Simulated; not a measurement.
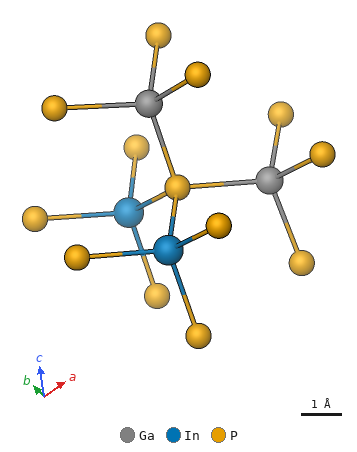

This is the input geometry for a relaxation of a crystal of Ga₄₈In₁₆P₆₄ (a generated structure, set up in P1). A ball-and-stick model of the atoms within 4.2 Å of the atom that moves most (axes of the cell of the calculation (origin shifted)), seen slightly off an axis.

The calculation used DFT, PBEsol, PAW, plane waves.

Set-up: plane-wave cutoff 420 eV; k-point mesh 1 × 1 × 1; mesh shifted by (0.5, 0.5, 0.5); no spin polarisation; cell relaxed at fixed shape; force threshold 0.03 eV/Å; at most 80 steps.

```
CELL_PARAMETERS angstrom
0.00000 11.09674 11.09674
11.09674 0.00000 11.09674
11.09674 11.09674 0.00000
ATOMIC_POSITIONS crystal
Ga 0.99723 0.99811 0.00048
Ga 0.49842 0.00242 0.00078
Ga 0.99982 0.50132 0.99954
Ga 0.25223 0.24828 0.24972
Ga 0.49760 0.49953 0.00049
Ga 0.49778 0.00227 0.49921
Ga 0.74952 0.24944 0.24924
Ga 0.24956 0.75194 0.24996
Ga 0.24826 0.24996 0.74887
Ga 0.50007 0.50107 0.49883
Ga 0.74872 0.74879 0.25113
Ga 0.25310 0.74764 0.74786
Ga 0.75162 0.75024 0.74691
Ga 0.24994 0.24976 0.99962
Ga 0.49989 0.99933 0.24991
Ga 0.74943 0.24742 0.00191
Ga 0.50222 0.49804 0.24909
Ga 0.74944 0.74848 0.00038
Ga 0.49830 0.00071 0.75075
Ga 0.99748 0.50146 0.74996
Ga 0.24914 0.75096 0.50017
Ga 0.50014 0.49747 0.75050
Ga 0.75214 0.74949 0.49948
Ga 0.00018 0.24999 0.00006
Ga 0.25165 0.99966 0.24713
Ga 0.50282 0.24990 0.99688
Ga 0.74856 0.99958 0.25138
Ga 0.99888 0.74709 0.00079
Ga 0.49934 0.75209 0.99927
Ga 0.25077 0.99958 0.74639
Ga 0.49888 0.25080 0.50041
Ga 0.75044 0.49731 0.25250
Ga 0.74647 0.00122 0.75036
Ga 0.25049 0.49987 0.75066
Ga 0.50109 0.74921 0.50057
Ga 0.75007 0.49944 0.75149
Ga 0.24804 0.00204 0.99720
Ga 0.74824 0.00113 0.00075
Ga 0.24793 0.50301 0.99774
Ga 0.50018 0.25066 0.24933
Ga 0.75236 0.49942 0.99876
Ga 0.75139 0.00064 0.49876
Ga 0.00157 0.24786 0.75016
Ga 0.25154 0.49794 0.49833
Ga 0.49724 0.75399 0.25004
Ga 0.50104 0.24927 0.74777
Ga 0.99813 0.75127 0.74875
Ga 0.49694 0.74896 0.75243
In 0.00123 0.00116 0.49898
In 0.00219 0.49913 0.49897
In 0.74921 0.25150 0.74976
In 0.99999 0.99918 0.25018
In 0.00038 0.50038 0.25025
In 0.25051 0.74741 0.00336
In 0.99922 0.99955 0.75070
In 0.25139 0.24826 0.49906
In 0.74884 0.25002 0.50045
In 0.00190 0.24953 0.50110
In 0.25050 0.49802 0.25136
In 0.99762 0.74764 0.50191
In 0.99965 0.24855 0.24864
In 0.25015 0.00061 0.50175
In 0.99908 0.75096 0.24892
In 0.75052 0.50089 0.49969
P 0.06426 0.06258 0.06319
P 0.56348 0.06223 0.06344
P 0.06157 0.56472 0.06083
P 0.06363 0.06187 0.56261
P 0.30960 0.31181 0.31535
P 0.56067 0.56481 0.06205
P 0.56247 0.06331 0.56253
P 0.81296 0.31119 0.31331
P 0.06433 0.56068 0.56309
P 0.31172 0.81212 0.31277
P 0.31512 0.31097 0.81228
P 0.56171 0.56306 0.56374
P 0.81075 0.81486 0.31309
P 0.81501 0.31116 0.81263
P 0.30985 0.81313 0.81542
P 0.81227 0.81079 0.81471
P 0.06195 0.06369 0.31372
P 0.31117 0.31301 0.06274
P 0.56301 0.06000 0.31490
P 0.81328 0.31048 0.06449
P 0.06558 0.56241 0.31026
P 0.31182 0.81338 0.06185
P 0.05924 0.06449 0.81345
P 0.30991 0.31506 0.56220
P 0.56292 0.56202 0.31239
P 0.81230 0.81304 0.06273
P 0.56178 0.06413 0.81135
P 0.81416 0.31335 0.56086
P 0.06530 0.56169 0.81256
P 0.31133 0.81442 0.56207
P 0.56139 0.56411 0.81368
P 0.81267 0.81287 0.56171
P 0.06255 0.31201 0.06296
P 0.31154 0.06415 0.31248
P 0.56089 0.31120 0.06379
P 0.81429 0.06234 0.30928
P 0.06221 0.81156 0.06305
P 0.06093 0.31385 0.56240
P 0.31396 0.56049 0.31192
P 0.56140 0.81329 0.06371
P 0.31280 0.06247 0.81421
P 0.56438 0.31166 0.56198
P 0.81292 0.56306 0.31322
P 0.81138 0.06307 0.81069
P 0.06361 0.81265 0.56300
P 0.31428 0.56038 0.81264
P 0.56367 0.81167 0.56126
P 0.81292 0.56198 0.81191
P 0.31243 0.06145 0.06350
P 0.81251 0.06421 0.06002
P 0.06502 0.31057 0.31004
P 0.31014 0.56045 0.06473
P 0.30886 0.06142 0.56237
P 0.56165 0.31366 0.31406
P 0.81354 0.56525 0.05993
P 0.81199 0.06139 0.56321
P 0.06220 0.81285 0.31233
P 0.05934 0.31458 0.81342
P 0.31389 0.56334 0.56130
P 0.56229 0.81296 0.31103
P 0.56386 0.31173 0.81237
P 0.81307 0.56184 0.56330
P 0.06522 0.81098 0.81079
P 0.56268 0.81344 0.81324
```

Question: Predict the outcome.

Answer: The atom that moves furthest relative to the cell is P117 (0.23 Å along [2 −1 1]). Largest moves by element: P 0.23 Å, Ga 0.14 Å, In 0.13 Å. The volume changes by +0.1 %, with a = b = c 15.693 → 15.698 Å (0.0 %). Among the contacts that change: In62–P117 2.308 → 2.503 Å, In56–P69 2.354 → 2.513 Å, In62–P94 2.386 → 2.501 Å, Ga30–P105 2.470 → 2.372 Å. Bond angles that change, for instance: P79–Ga30–P117 111.9° → 103.9°, Ga6–P117–Ga30 108.4° → 114.9°, P79–Ga30–P105 107.8° → 113.4°. The space group stays P1 (No. 1). The energy falls by 44.6 meV per atom in 4 geometry steps. The largest force component goes from 2.6 to 0.02 eV/Å. The pressure goes from 1.02 to 0.00 GPa.

After the run, drawn alike:

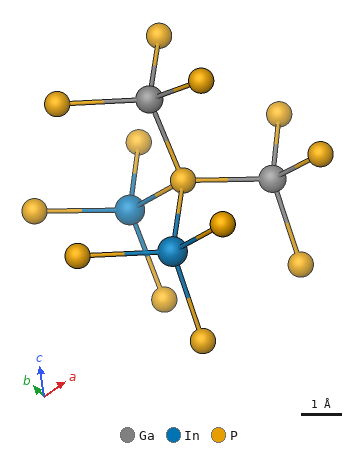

Run time: the run behind this (128 atoms in its input) took 7.9 s (wall time) on one NVIDIA GB200 GPU, with 8 threads of Arm Neoverse V2. The command was `dft run in.yaml --threads 8 --pin off --max-ram 118750MiB --runs-dir r --events-out ev --progress --plain --backend cuda --devices 0, --max-vram 170GiB`. The host was shared with other jobs. The program was a development build.
